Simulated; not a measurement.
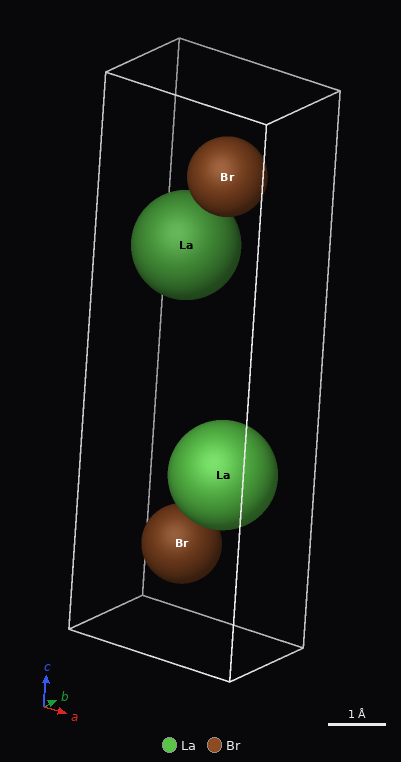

Structure drawing (spheres-only), viewed slightly off an axis. One simulation cell is framed, with atoms on its boundary repeated.

```
CELL_PARAMETERS angstrom
4.24680 0.00000 0.00000
-2.12340 3.67784 0.00000
-2.12340 1.22595 9.52199
ATOMIC_POSITIONS crystal
La 0.22101 0.77899 0.66303
La 0.77899 0.22101 0.33697
Br 0.38430 0.61570 0.15290
Br 0.61570 0.38430 0.84710
```

Results below were computed with an electronic-structure code, DFT, PAW plane waves, r2SCAN; the settings were 500 eV cutoff, an 8×8×8 grid in reciprocal space, cold smearing of 0.011 eV, no spin polarisation.

How charged are the atoms, by the Bader scheme?

La +0.76 e; Br -0.76 e.

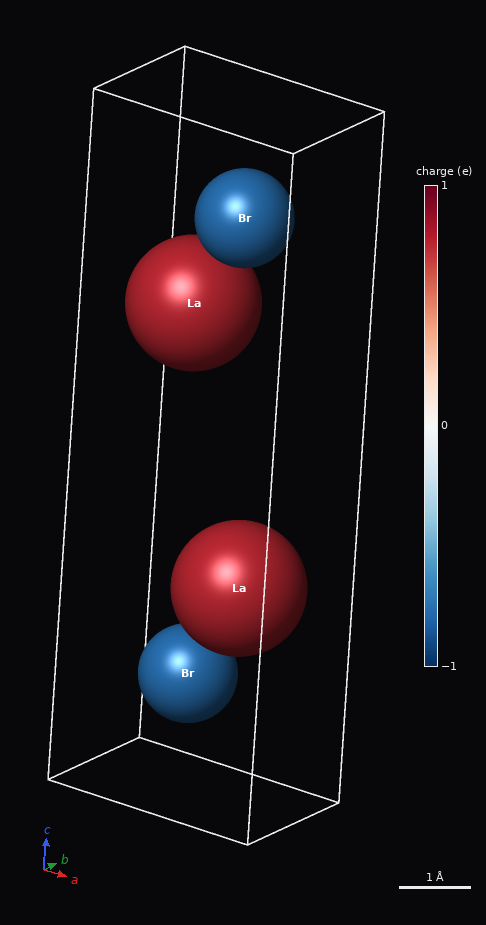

The atoms coloured by those charges.

Provenance: a generated cell, made by putting these elements into a known structure type (the compound may or may not exist in this form); not relaxed. The program was used for an electronic-structure calculation on it.

At this level of theory the cell isn't at rest (force components up to 0.8 eV/Å), so its distances can differ from those at equilibrium, the more so the softer the solid.

Run time: the run behind this (4 atoms in its input) took 78 s (wall time) on one thread of Arm Neoverse V2, with a peak memory of 0.82 GiB. Launch command: `dft run input.yaml --threads 1 --pin off --max-ram 2560MiB --backend cpu --events-out ev --progress --plain --runs-dir out`. The host was shared, and the program was a development build.
